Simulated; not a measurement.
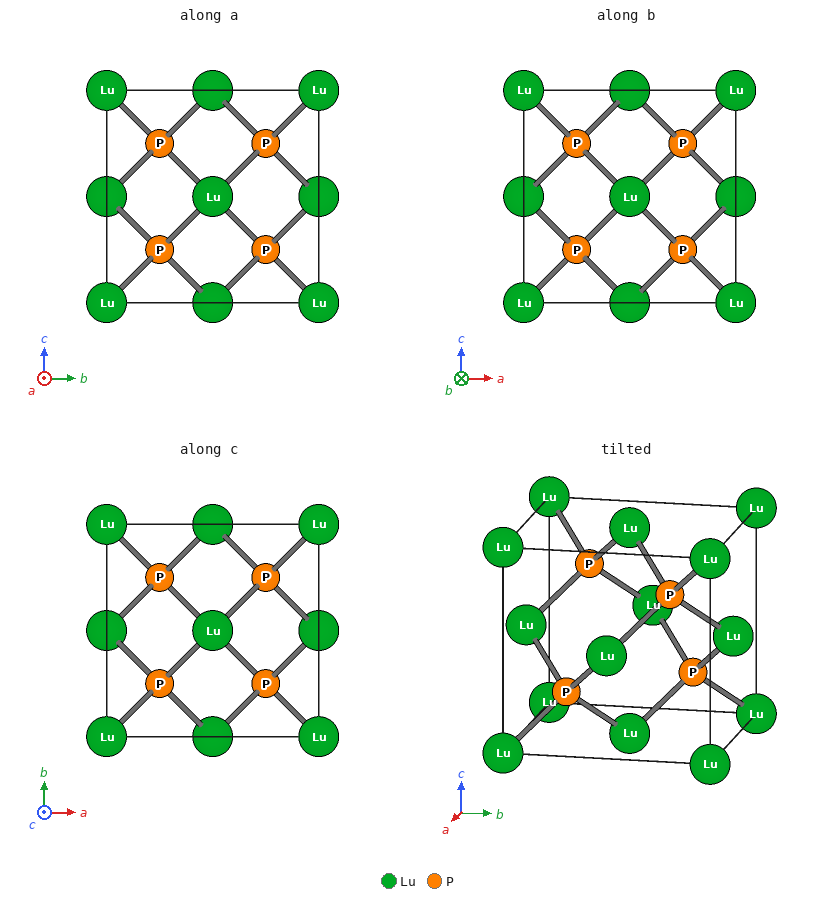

We look at a ball-and-stick model of the crystal along the a axis, along the b axis, along the c axis and slightly off an axis. Thin lines show the conventional unit cell, with boundary atoms drawn in all their periodic places.

Lattice parameters: a = 6.2296 Å, b = 6.2296 Å, c = 6.2296 Å, α = 90.000°, β = 90.000°, γ = 90.000°.

Turn the picture into a CIF in P1 with every atom of the cell.

```cif
data_structure
_symmetry_space_group_name_H-M 'P 1'
_symmetry_Int_Tables_number 1
_cell_length_a 6.2296
_cell_length_b 6.2296
_cell_length_c 6.2296
_cell_angle_alpha 90.000
_cell_angle_beta 90.000
_cell_angle_gamma 90.000
_cell_volume 241.75
loop_
_atom_site_label
_atom_site_type_symbol
_atom_site_fract_x
_atom_site_fract_y
_atom_site_fract_z
_atom_site_occupancy
Lu1 Lu 0.0000 0.0000 0.0000 1
P1 P 0.2500 0.2500 0.7500 1
Lu2 Lu 0.0000 0.5000 0.5000 1
P2 P 0.2500 0.7500 0.2500 1
Lu3 Lu 0.5000 0.0000 0.5000 1
P3 P 0.7500 0.2500 0.2500 1
Lu4 Lu 0.5000 0.5000 0.0000 1
P4 P 0.7500 0.7500 0.7500 1
```

The model was built from a structure type filled with these elements by a generator (whether the compound takes this form wasn't checked). The cell was then strained or its atoms displaced on purpose. It went into a calculation with the program.

The PBE single point behind this (2 atoms in its input) took 3 s (wall time) on 2 threads (processor not recorded). The program was a development build.
